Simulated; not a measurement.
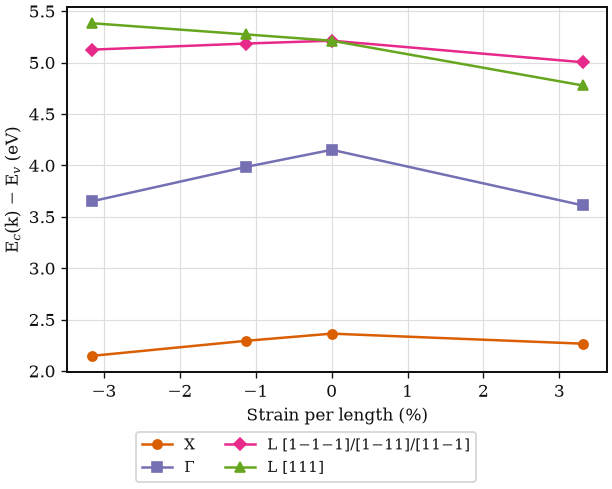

Lowest conduction level at each named k point, counted from the valence-band top at Γ.

System: rocksalt CaS, space group Fm-3m (No. 225), 2 atoms in the primitive cell, relaxed with r2SCAN; unstrained, cubic a = 5.696 Å. The cell is strained biaxially in the (111) plane; the length along [111] is relaxed again with r2SCAN. Points keep the names of the unstrained cell; those that the strain makes unlike carry their directions on the cubic axes x, y, z. Method: PBE, built-in PAW set, no spin polarisation, no spin-orbit coupling, 8×8×8 k mesh, 420 eV cutoff, Fermi-Dirac smearing of 0.02 eV.

**How does the strain split the L points of the conduction band?**

Unstrained, the L points are equivalent. At +3.31 % the lowest conduction level is 4.78 eV at L [111] and 5.00 eV at L [1−1−1]/[1−11]/[11−1] above the valence top, a splitting of 0.23 eV, or 68 meV for each 1 % of strain on average.

**Which of these conduction levels is lowest, and does that change?**

The lowest is the one at X, over the whole range, so among these points the gap stays indirect.

The values:
| strain | X (eV) | Γ (eV) | L [1−1−1]/[1−11]/[11−1] (eV) | L [111] (eV) |
| --- | --- | --- | --- | --- |
| −3.16 % | 2.15 | 3.65 | 5.13 | 5.38 |
| −1.13 % | 2.29 | 3.98 | 5.18 | 5.27 |
| 0 % | 2.36 | 4.15 | 5.21 | 5.21 |
| +3.31 % | 2.27 | 3.61 | 5.00 | 4.78 |

The strain splits the threefold valence top at Γ, and levels count from its highest part. LDA, GGA and most meta-GGA functionals understate gaps.

Run times: 4 timed runs behind this (PBE single point; inputs of 2 atoms) took 0.69 to 0.84 s of wall time each, on 2 to 4 threads of Arm Neoverse V1 (where recorded). Launch command of the longest: `dft run input.yaml --threads 2 --pin off --max-ram 2211MiB --backend cpu --events-out ev --progress --plain --runs-dir out`. Some hosts were shared with other jobs. The program was a development build.
